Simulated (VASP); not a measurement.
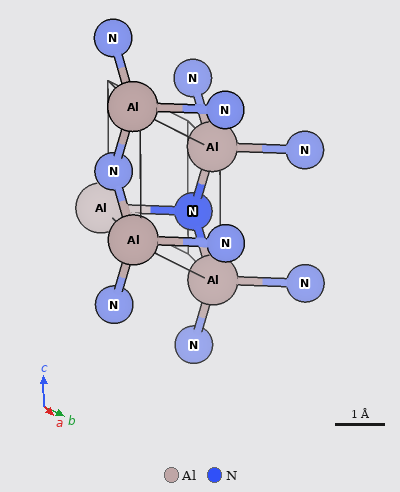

Figure 1. The structure as given in the input (ball-and-stick view of the cell of the calculation, set on other vectors, seen slightly off an axis; neighbours outside the cell are drawn fainter).

Run report: AlN, single-point calculation (part 1 of 2)

- system: AlN (P1, 2 atoms in the cell)
- method: DFT, PBE, plane waves, PAW (VASP 6.6.1)

The structure was built on a prototype by a generator. It belongs to a series of runs on one base structure; here: strained and displaced.

### OSZICAR
```
N       E                     dE             d eps       ncg     rms          rms(c)
DAV:   1     0.111661737155E+02    0.11166E+02   -0.40396E+03 11416   0.621E+02
DAV:   2    -0.151278047328E+02   -0.26294E+02   -0.25423E+02 13258   0.143E+02
DAV:   3    -0.158265117237E+02   -0.69871E+00   -0.69781E+00 13511   0.216E+01
DAV:   4    -0.158292193230E+02   -0.27076E-02   -0.27074E-02 12528   0.146E+00
DAV:   5    -0.158292415817E+02   -0.22259E-04   -0.22259E-04 13418   0.128E-01    0.886E+00
DAV:   6    -0.135438544787E+02    0.22854E+01   -0.92857E+00 12790   0.165E+01    0.306E+00
DAV:   7    -0.135000022183E+02    0.43852E-01   -0.30079E-01 13113   0.390E+00    0.207E+00
DAV:   8    -0.134886791147E+02    0.11323E-01   -0.30718E-02 12087   0.143E+00    0.274E-01
DAV:   9    -0.134881005668E+02    0.57855E-03   -0.42190E-03 13137   0.452E-01    0.151E-01
DAV:  10    -0.134881049071E+02   -0.43403E-05   -0.37332E-04 12522   0.145E-01    0.414E-02
DAV:  11    -0.134881134430E+02   -0.85359E-05   -0.43380E-05 12765   0.517E-02    0.326E-02
DAV:  12    -0.134881133254E+02    0.11764E-06   -0.28553E-06 12939   0.122E-02    0.322E-03
DAV:  13    -0.134881133144E+02    0.10995E-07   -0.63483E-08  7245   0.229E-03
   1 F= -.13488113E+02 E0= -.13488113E+02  d E =-.496516E-11
```

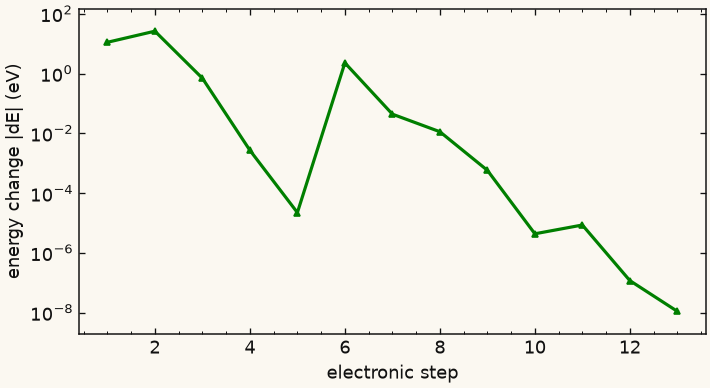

Figure 2. Convergence of the self-consistent field: energy change |dE| against the electronic step. It takes 13 electronic steps. The density is held fixed in the first few steps, and dE rises again when its update begins.

### Parts of OUTCAR
```
k-points           NKPTS =    504   k-points in BZ     NKDIM =    504   number of bands    NBANDS=     11

   NELECT =       8.0000    total number of electrons

   dimension x,y,z NGX =    24 NGY =   24 NGZ =   24
   dimension x,y,z NGXF=    48 NGYF=   48 NGZF=   48

  energy-cutoff  :      520.00
  volume of cell :       16.07
      direct lattice vectors                 reciprocal lattice vectors
    -0.003800000  1.918800000  1.993900000    -0.249468836  0.256515467  0.254200381
     2.027100000 -0.080300000  2.070400000     0.243033231 -0.244311200  0.235572425
     1.969300000  1.937400000 -0.022400000     0.257146883  0.251976841 -0.241996090

 k-points in reciprocal lattice and weights: KPOINTS created by Atomic Simulation Env
   0.00000000  0.00000000  0.00000000       0.001
   0.10000000  0.00000000 -0.00000000       0.002
   0.20000000  0.00000000 -0.00000000       0.002
   0.30000000  0.00000000 -0.00000000       0.002
   0.40000000 -0.00000000 -0.00000000       0.002
   0.50000000  0.00000000 -0.00000000       0.001
  -0.00000000  0.10000000 -0.00000000       0.002
   0.10000000  0.10000000  0.00000000       0.002
   0.20000000  0.10000000  0.00000000       0.002
   0.30000000  0.10000000 -0.00000000       0.002
   0.40000000  0.10000000 -0.00000000       0.002
   0.50000000  0.10000000  0.00000000       0.002
  -0.40000000  0.10000000 -0.00000000       0.002
  -0.30000000  0.10000000  0.00000000       0.002
  -0.20000000  0.10000000  0.00000000       0.002
  -0.10000000  0.10000000  0.00000000       0.002
  -0.00000000  0.20000000 -0.00000000       0.002
   0.10000000  0.20000000  0.00000000       0.002
   0.20000000  0.20000000  0.00000000       0.002
   0.30000000  0.20000000 -0.00000000       0.002
   0.40000000  0.20000000  0.00000000       0.002
   0.50000000  0.20000000 -0.00000000       0.002
  -0.40000000  0.20000000  0.00000000       0.002
  -0.30000000  0.20000000  0.00000000       0.002
  -0.20000000  0.20000000  0.00000000       0.002
  -0.10000000  0.20000000  0.00000000       0.002
   0.00000000  0.30000000  0.00000000       0.002
   0.10000000  0.30000000  0.00000000       0.002
   0.20000000  0.30000000  0.00000000       0.002
   0.30000000  0.30000000 -0.00000000       0.002
   0.40000000  0.30000000  0.00000000       0.002
   0.50000000  0.30000000  0.00000000       0.002
  -0.40000000  0.30000000  0.00000000       0.002
  -0.30000000  0.30000000  0.00000000       0.002
  -0.20000000  0.30000000  0.00000000       0.002
  -0.10000000  0.30000000 -0.00000000       0.002
   0.00000000  0.40000000  0.00000000       0.002
   0.10000000  0.40000000 -0.00000000       0.002
   0.20000000  0.40000000  0.00000000       0.002
   0.30000000  0.40000000 -0.00000000       0.002
   0.40000000  0.40000000  0.00000000       0.002
   0.50000000  0.40000000  0.00000000       0.002
  -0.40000000  0.40000000  0.00000000       0.002
  -0.30000000  0.40000000  0.00000000       0.002
  -0.20000000  0.40000000  0.00000000       0.002
  -0.10000000  0.40000000 -0.00000000       0.002
   0.00000000  0.50000000  0.00000000       0.001
   0.10000000  0.50000000  0.00000000       0.002
   0.20000000  0.50000000 -0.00000000       0.002
   0.30000000  0.50000000 -0.00000000       0.002
   0.40000000  0.50000000 -0.00000000       0.002
   0.50000000  0.50000000 -0.00000000       0.001
   0.00000000 -0.00000000  0.10000000       0.002
   0.10000000  0.00000000  0.10000000       0.002
   0.20000000 -0.00000000  0.10000000       0.002
   0.30000000 -0.00000000  0.10000000       0.002
   0.40000000  0.00000000  0.10000000       0.002
   0.50000000  0.00000000  0.10000000       0.002
  -0.40000000  0.00000000  0.10000000       0.002
  -0.30000000  0.00000000  0.10000000       0.002
  -0.20000000 -0.00000000  0.10000000       0.002
  -0.10000000  0.00000000  0.10000000       0.002
   0.00000000  0.10000000  0.10000000       0.002
   0.10000000  0.10000000  0.10000000       0.002
   0.20000000  0.10000000  0.10000000       0.002
   0.30000000  0.10000000  0.10000000       0.002
   0.40000000  0.10000000  0.10000000       0.002
   0.50000000  0.10000000  0.10000000       0.002
  -0.40000000  0.10000000  0.10000000       0.002
  -0.30000000  0.10000000  0.10000000       0.002
  -0.20000000  0.10000000  0.10000000       0.002
  -0.10000000  0.10000000  0.10000000       0.002
  -0.00000000  0.20000000  0.10000000       0.002
   0.10000000  0.20000000  0.10000000       0.002
   0.20000000  0.20000000  0.10000000       0.002
   0.30000000  0.20000000  0.10000000       0.002
   0.40000000  0.20000000  0.10000000       0.002
   0.50000000  0.20000000  0.10000000       0.002
  -0.40000000  0.20000000  0.10000000       0.002
  -0.30000000  0.20000000  0.10000000       0.002
  -0.20000000  0.20000000  0.10000000       0.002
  -0.10000000  0.20000000  0.10000000       0.002
   0.00000000  0.30000000  0.10000000       0.002
   0.10000000  0.30000000  0.10000000       0.002
   0.20000000  0.30000000  0.10000000       0.002
   0.30000000  0.30000000  0.10000000       0.002
   0.40000000  0.30000000  0.10000000       0.002
   0.50000000  0.30000000  0.10000000       0.002
  -0.40000000  0.30000000  0.10000000       0.002
  -0.30000000  0.30000000  0.10000000       0.002
  -0.20000000  0.30000000  0.10000000       0.002
  -0.10000000  0.30000000  0.10000000       0.002
   0.00000000  0.40000000  0.10000000       0.002
   0.10000000  0.40000000  0.10000000       0.002
   0.20000000  0.40000000  0.10000000       0.002
   0.30000000  0.40000000  0.10000000       0.002
   0.40000000  0.40000000  0.10000000       0.002
   0.50000000  0.40000000  0.10000000       0.002
  -0.40000000  0.40000000  0.10000000       0.002
  -0.30000000  0.40000000  0.10000000       0.002
  -0.20000000  0.40000000  0.10000000       0.002
  -0.10000000  0.40000000  0.10000000       0.002
   0.00000000  0.50000000  0.10000000       0.002
   0.10000000  0.50000000  0.10000000       0.002
   0.20000000  0.50000000  0.10000000       0.002
   0.30000000  0.50000000  0.10000000       0.002
   0.40000000  0.50000000  0.10000000       0.002
   0.50000000  0.50000000  0.10000000       0.002
  -0.40000000  0.50000000  0.10000000       0.002
  -0.30000000  0.50000000  0.10000000       0.002
  -0.20000000  0.50000000  0.10000000       0.002
  -0.10000000  0.50000000  0.10000000       0.002
  -0.00000000 -0.40000000  0.10000000       0.002
   0.10000000 -0.40000000  0.10000000       0.002
   0.20000000 -0.40000000  0.10000000       0.002
   0.30000000 -0.40000000  0.10000000       0.002
   0.40000000 -0.40000000  0.10000000       0.002
   0.50000000 -0.40000000  0.10000000       0.002
  -0.40000000 -0.40000000  0.10000000       0.002
  -0.30000000 -0.40000000  0.10000000       0.002
  -0.20000000 -0.40000000  0.10000000       0.002
  -0.10000000 -0.40000000  0.10000000       0.002
   0.00000000 -0.30000000  0.10000000       0.002
   0.10000000 -0.30000000  0.10000000       0.002
   0.20000000 -0.30000000  0.10000000       0.002
   0.30000000 -0.30000000  0.10000000       0.002
   0.40000000 -0.30000000  0.10000000       0.002
   0.50000000 -0.30000000  0.10000000       0.002
  -0.40000000 -0.30000000  0.10000000       0.002
  -0.30000000 -0.30000000  0.10000000       0.002
  -0.20000000 -0.30000000  0.10000000       0.002
  -0.10000000 -0.30000000  0.10000000       0.002
  -0.00000000 -0.20000000  0.10000000       0.002
   0.10000000 -0.20000000  0.10000000       0.002
   0.20000000 -0.20000000  0.10000000       0.002
   0.30000000 -0.20000000  0.10000000       0.002
   0.40000000 -0.20000000  0.10000000       0.002
   0.50000000 -0.20000000  0.10000000       0.002
  -0.40000000 -0.20000000  0.10000000       0.002
  -0.30000000 -0.20000000  0.10000000       0.002
  -0.20000000 -0.20000000  0.10000000       0.002
  -0.10000000 -0.20000000  0.10000000       0.002
   0.00000000 -0.10000000  0.10000000       0.002
   0.10000000 -0.10000000  0.10000000       0.002
   0.20000000 -0.10000000  0.10000000       0.002
   0.30000000 -0.10000000  0.10000000       0.002
   0.40000000 -0.10000000  0.10000000       0.002
   0.50000000 -0.10000000  0.10000000       0.002
  -0.40000000 -0.10000000  0.10000000       0.002
  -0.30000000 -0.10000000  0.10000000       0.002
  -0.20000000 -0.10000000  0.10000000       0.002
  -0.10000000 -0.10000000  0.10000000       0.002
   0.00000000 -0.00000000  0.20000000       0.002
   0.10000000 -0.00000000  0.20000000       0.002
   0.20000000  0.00000000  0.20000000       0.002
   0.30000000  0.00000000  0.20000000       0.002
   0.40000000 -0.00000000  0.20000000       0.002
   0.50000000 -0.00000000  0.20000000       0.002
  -0.40000000  0.00000000  0.20000000       0.002
  -0.30000000  0.00000000  0.20000000       0.002
  -0.20000000  0.00000000  0.20000000       0.002
  -0.10000000 -0.00000000  0.20000000       0.002
   0.00000000  0.10000000  0.20000000       0.002
   0.10000000  0.10000000  0.20000000       0.002
   0.20000000  0.10000000  0.20000000       0.002
   0.30000000  0.10000000  0.20000000       0.002
   0.40000000  0.10000000  0.20000000       0.002
   0.50000000  0.10000000  0.20000000       0.002
  -0.40000000  0.10000000  0.20000000       0.002
  -0.30000000  0.10000000  0.20000000       0.002
  -0.20000000  0.10000000  0.20000000       0.002
  -0.10000000  0.10000000  0.20000000       0.002
   0.00000000  0.20000000  0.20000000       0.002
   0.10000000  0.20000000  0.20000000       0.002
   0.20000000  0.20000000  0.20000000       0.002
   0.30000000  0.20000000  0.20000000       0.002
   0.40000000  0.20000000  0.20000000       0.002
   0.50000000  0.20000000  0.20000000       0.002
  -0.40000000  0.20000000  0.20000000       0.002
  -0.30000000  0.20000000  0.20000000       0.002
  -0.20000000  0.20000000  0.20000000       0.002
  -0.10000000  0.20000000  0.20000000       0.002
   0.00000000  0.30000000  0.20000000       0.002
   0.10000000  0.30000000  0.20000000       0.002
   0.20000000  0.30000000  0.20000000       0.002
   0.30000000  0.30000000  0.20000000       0.002
   0.40000000  0.30000000  0.20000000       0.002
   0.50000000  0.30000000  0.20000000       0.002
  -0.40000000  0.30000000  0.20000000       0.002
  -0.30000000  0.30000000  0.20000000       0.002
  -0.20000000  0.30000000  0.20000000       0.002
  -0.10000000  0.30000000  0.20000000       0.002
   0.00000000  0.40000000  0.20000000       0.002
   0.10000000  0.40000000  0.20000000       0.002
   0.20000000  0.40000000  0.20000000       0.002
   0.30000000  0.40000000  0.20000000       0.002
   0.40000000  0.40000000  0.20000000       0.002
   0.50000000  0.40000000  0.20000000       0.002
  -0.40000000  0.40000000  0.20000000       0.002
  -0.30000000  0.40000000  0.20000000       0.002
  -0.20000000  0.40000000  0.20000000       0.002
  -0.10000000  0.40000000  0.20000000       0.002
   0.00000000  0.50000000  0.20000000       0.002
   0.10000000  0.50000000  0.20000000       0.002
   0.20000000  0.50000000  0.20000000       0.002
   0.30000000  0.50000000  0.20000000       0.002
   0.40000000  0.50000000  0.20000000       0.002
   0.50000000  0.50000000  0.20000000       0.002
  -0.40000000  0.50000000  0.20000000       0.002
  -0.30000000  0.50000000  0.20000000       0.002
  -0.20000000  0.50000000  0.20000000       0.002
  -0.10000000  0.50000000  0.20000000       0.002
  -0.00000000 -0.40000000  0.20000000       0.002
   0.10000000 -0.40000000  0.20000000       0.002
   0.20000000 -0.40000000  0.20000000       0.002
   0.30000000 -0.40000000  0.20000000       0.002
   0.40000000 -0.40000000  0.20000000       0.002
   0.50000000 -0.40000000  0.20000000       0.002
  -0.40000000 -0.40000000  0.20000000       0.002
  -0.30000000 -0.40000000  0.20000000       0.002
  -0.20000000 -0.40000000  0.20000000       0.002
  -0.10000000 -0.40000000  0.20000000       0.002
  -0.00000000 -0.30000000  0.20000000       0.002
   0.10000000 -0.30000000  0.20000000       0.002
   0.20000000 -0.30000000  0.20000000       0.002
   0.30000000 -0.30000000  0.20000000       0.002
   0.40000000 -0.30000000  0.20000000       0.002
   0.50000000 -0.30000000  0.20000000       0.002
  -0.40000000 -0.30000000  0.20000000       0.002
  -0.30000000 -0.30000000  0.20000000       0.002
  -0.20000000 -0.30000000  0.20000000       0.002
  -0.10000000 -0.30000000  0.20000000       0.002
   0.00000000 -0.20000000  0.20000000       0.002
   0.10000000 -0.20000000  0.20000000       0.002
   0.20000000 -0.20000000  0.20000000       0.002
   0.30000000 -0.20000000  0.20000000       0.002
   0.40000000 -0.20000000  0.20000000       0.002
   0.50000000 -0.20000000  0.20000000       0.002
  -0.40000000 -0.20000000  0.20000000       0.002
  -0.30000000 -0.20000000  0.20000000       0.002
  -0.20000000 -0.20000000  0.20000000       0.002
  -0.10000000 -0.20000000  0.20000000       0.002
   0.00000000 -0.10000000  0.20000000       0.002
   0.10000000 -0.10000000  0.20000000       0.002
   0.20000000 -0.10000000  0.20000000       0.002
   0.30000000 -0.10000000  0.20000000       0.002
   0.40000000 -0.10000000  0.20000000       0.002
   0.50000000 -0.10000000  0.20000000       0.002
  -0.40000000 -0.10000000  0.20000000       0.002
  -0.30000000 -0.10000000  0.20000000       0.002
  -0.20000000 -0.10000000  0.20000000       0.002
  -0.10000000 -0.10000000  0.20000000       0.002
  -0.00000000 -0.00000000  0.30000000       0.002
   0.10000000 -0.00000000  0.30000000       0.002
   0.20000000  0.00000000  0.30000000       0.002
   0.30000000 -0.00000000  0.30000000       0.002
   0.40000000 -0.00000000  0.30000000       0.002
   0.50000000 -0.00000000  0.30000000       0.002
  -0.40000000  0.00000000  0.30000000       0.002
  -0.30000000 -0.00000000  0.30000000       0.002
  -0.20000000  0.00000000  0.30000000       0.002
  -0.10000000 -0.00000000  0.30000000       0.002
  -0.00000000  0.10000000  0.30000000       0.002
   0.10000000  0.10000000  0.30000000       0.002
   0.20000000  0.10000000  0.30000000       0.002
   0.30000000  0.10000000  0.30000000       0.002
   0.40000000  0.10000000  0.30000000       0.002
   0.50000000  0.10000000  0.30000000       0.002
  -0.40000000  0.10000000  0.30000000       0.002
  -0.30000000  0.10000000  0.30000000       0.002
  -0.20000000  0.10000000  0.30000000       0.002
  -0.10000000  0.10000000  0.30000000       0.002
  -0.00000000  0.20000000  0.30000000       0.002
   0.10000000  0.20000000  0.30000000       0.002
   0.20000000  0.20000000  0.30000000       0.002
   0.30000000  0.20000000  0.30000000       0.002
   0.40000000  0.20000000  0.30000000       0.002
   0.50000000  0.20000000  0.30000000       0.002
  -0.40000000  0.20000000  0.30000000       0.002
  -0.30000000  0.20000000  0.30000000       0.002
  -0.20000000  0.20000000  0.30000000       0.002
  -0.10000000  0.20000000  0.30000000       0.002
   0.00000000  0.30000000  0.30000000       0.002
   0.10000000  0.30000000  0.30000000       0.002
   0.20000000  0.30000000  0.30000000       0.002
   0.30000000  0.30000000  0.30000000       0.002
   0.40000000  0.30000000  0.30000000       0.002
   0.50000000  0.30000000  0.30000000       0.002
  -0.40000000  0.30000000  0.30000000       0.002
  -0.30000000  0.30000000  0.30000000       0.002
  -0.20000000  0.30000000  0.30000000       0.002
  -0.10000000  0.30000000  0.30000000       0.002
   0.00000000  0.40000000  0.30000000       0.002
   0.10000000  0.40000000  0.30000000       0.002
   0.20000000  0.40000000  0.30000000       0.002
   0.30000000  0.40000000  0.30000000       0.002
   0.40000000  0.40000000  0.30000000       0.002
   0.50000000  0.40000000  0.30000000       0.002
  -0.40000000  0.40000000  0.30000000       0.002
  -0.30000000  0.40000000  0.30000000       0.002
  -0.20000000  0.40000000  0.30000000       0.002
  -0.10000000  0.40000000  0.30000000       0.002
  -0.00000000  0.50000000  0.30000000       0.002
   0.10000000  0.50000000  0.30000000       0.002
   0.20000000  0.50000000  0.30000000       0.002
   0.30000000  0.50000000  0.30000000       0.002
   0.40000000  0.50000000  0.30000000       0.002
```

Cost: the PBE single point behind this (2 atoms in its input) took 83 s of wall time on one MPI rank of Intel Xeon Platinum 8488C. Launch command: `mpirun -np 1 vasp_std`. The host was shared with other jobs.
